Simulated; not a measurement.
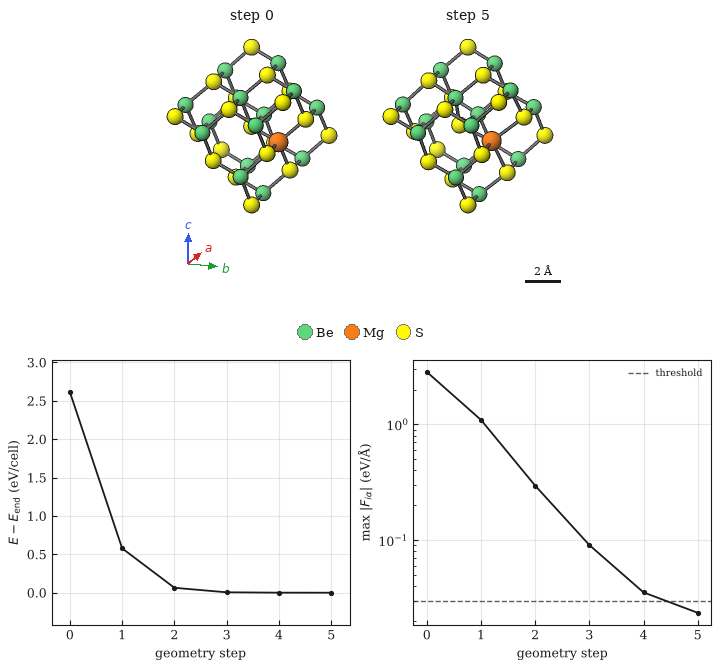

First and last geometry of a relaxation of a defect cell of composition Be$_{30}$MgS$_{32}$ (cell charge +1), with the history of the run. Style: ball-and-stick. Shown: the atoms within 5.0 Å of the atom that moves most (axes of the cell of the calculation (origin shifted)), from a free direction.

Level of theory: DFT, PBEsol, PAW, plane waves. Set-up: plane-wave cutoff 420 eV; k-point mesh 1 × 1 × 1; mesh shifted by (0.25, 0.25, 0.25); collinear spin; atoms relaxed in a fixed cell; force threshold 0.03 eV/Å; at most 80 steps.

**What do the curves and the structures tell?**

It converged. The largest move is that of an S atom, 0.53 Å along [−2 −2 1]. Largest moves by element: S 0.53 Å, Mg 0.21 Å, Be 0.11 Å. The lattice vectors keep their values. Some distances before and after: S–S 3.415 → 2.874 Å, Mg–S 2.083 → 2.382 Å, Mg–S 2.086 → 2.357 Å, Be–S 2.143 → 2.067 Å. Among the angles between lasting bonds that change: Be–S–Mg 109.6° → 95.0°, Be–S–Mg 108.8° → 95.0°, S–Be–S 110.8° → 99.3°. Over 5 geometry steps the energy falls by 2.616 eV per cell of the calculation. The largest force component goes from 2.8 to 0.024 eV/Å. The program noted that the starting moments weren't kept.

Limits of the set-up: the cell is charged, on a uniform background, and energies carry no finite-size correction.

Cost: the PBEsol relaxation behind this (63 atoms in its input) took 1.8 min on 7 threads of Arm Neoverse V2. The command was `dft run in.yaml --threads 7 --pin off --max-ram 13300MiB --runs-dir r --events-out ev --progress --plain`. The host was shared, and the program was a development build.
